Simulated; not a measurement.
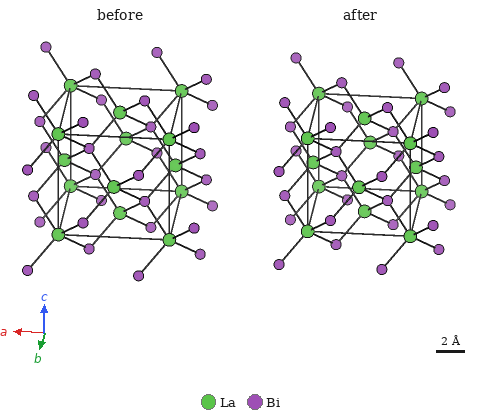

The structure of solid LaBi (built on the zincblende type) before (left) and after (right) a relaxation, at one scale.

The picture is a ball-and-stick view of the conventional cell (4 times the calculation's cell), seen from a free direction. Lengths and directions refer to the drawn axes.

Computed with DFT, PBE, plane waves, PAW.

The input:
```yaml
crystal:
  lattice:
    - [0.0, 4.0035777067, 4.0035777067]
    - [4.0035777067, 0.0, 4.0035777067]
    - [4.0035777067, 4.0035777067, 0.0]
  atoms:
    - { symbol: La, position: [0.0, 0.0, 0.0] }
    - { symbol: Bi, position: [0.25, 0.25, 0.25] }
kpoints:
  mp_grid: { grid: [6, 6, 6] }
hamiltonian:
  xc: pbe
scf:
  occupations: { method: fermi_dirac, width: 0.02 }
relax:
  f_tol: 0.005
  cell: {}
output:
  write_density: true
  write_potential: true
  elf: true
  volumetric_format: npy
```

Launched with:
```bash
dft run input.yaml --threads 2 --pin off --max-ram 2211MiB --backend cpu --events-out ev --progress --plain --runs-dir out
```

Question: Summarise the run.

Answer: The energy falls by 0.430 eV per cell of the calculation in 4 accepted moves (5 points after the start). All forces vanish by symmetry, so only the cell relaxes. The pressure goes from −4.21 to −0.01 GPa. The SCF was repeated once at an unchanged geometry on a basis and grid sized afresh for the cell, which shifted the energy by 1.5 meV per cell of the calculation at most. The atoms keep their places relative to the cell (all moves are under 0.005 Å). Cell: a = b = c 8.007 → 7.408 Å (−7.5 %). Volume −20.8 %. Near-neighbour distances that change, for instance: La1–Bi2 3.467 → 3.208 Å. The space group stays F-43m (No. 216). The run took 13 s on 2 threads of Arm Neoverse V1, with other jobs on the host, peak memory 0.38 GiB.
